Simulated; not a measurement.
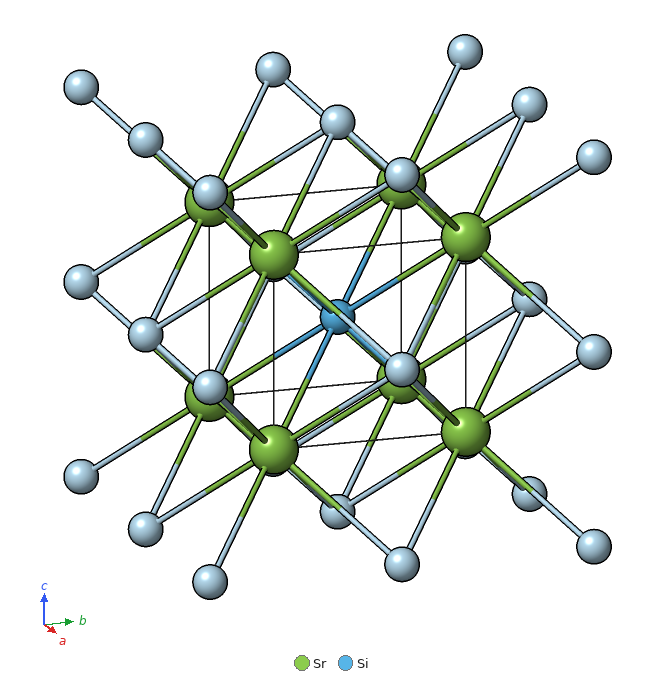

Drawn in the ball-and-stick manner and seen slightly off an axis. The lines enclose the conventional unit cell; boundary atoms appear with their images. The first bonded neighbours in the surrounding cells are also shown, in fainter colours.

SrSi, caesium chloride (CsCl, B2) type, space group Pm-3m (No. 221), a = 3.809 Å, b = 3.809 Å, c = 3.809 Å, α = 90.00°, β = 90.00°, γ = 90.00°. Source of the structure: a structure type filled with these elements by a generator (whether the compound takes this form wasn't checked). Earlier steps of the study, as a rule a relaxation of our own, may have changed the cell and positions, so they can lie some per cent off the listed ones. An electronic-structure calculation with the program was run on it.

This one geometry was computed with an electronic-structure code (DFT, plane waves, PAW) at five levels of theory: LDA, PBEsol, PBE, r2SCAN and PBE with spin-orbit coupling.

> Which level gives the highest pressure at this volume, and what does that say about its equilibrium volume?

Highest: PBE (0.0 GPa), r2SCAN (0.1 GPa) and PBE with spin-orbit coupling (0.0 GPa), which points to the largest equilibrium volume. Lowest, with the smallest volume: LDA (-3.2 GPa). Levels within 0.5 GPa of each other can't be told apart.

> How does the band gap change with the level of theory?

All levels give a metal.

> Collect the results in a table.

| level | cutoff (eV) | k-mesh of the run's cell | gap (eV) | pressure (GPa) |
| --- | --- | --- | --- | --- |
| LDA | 420 | 10×10×10 | metal | -3.2 |
| PBEsol | 420 | 10×10×10 | metal | -1.9 |
| PBE | 420 | 10×10×10 | metal | 0.0 |
| r2SCAN | 500 | 10×10×10 | metal | 0.1 |
| PBE with spin-orbit coupling | 420 | 10×10×10 | metal | 0.0 |

Gaps are taken on the k-mesh, the band path or extra points of each run.

Wall times with 2 atoms in the input: PBE single point, 1.2 s; LDA single point, 1.5 s; PBEsol single point, 1.5 s; r2SCAN single point, 4 s; PBE single point with spin-orbit coupling, 9.2 s. They ran on 2 threads of Arm Neoverse V2. Launch command: `dft run input.yaml --threads 2 --pin off --max-ram 2662MiB --backend cpu --events-out ev --progress --plain --runs-dir out`. This isn't a like-for-like benchmark. The hosts were shared, so the times are rough. The program was a development build.
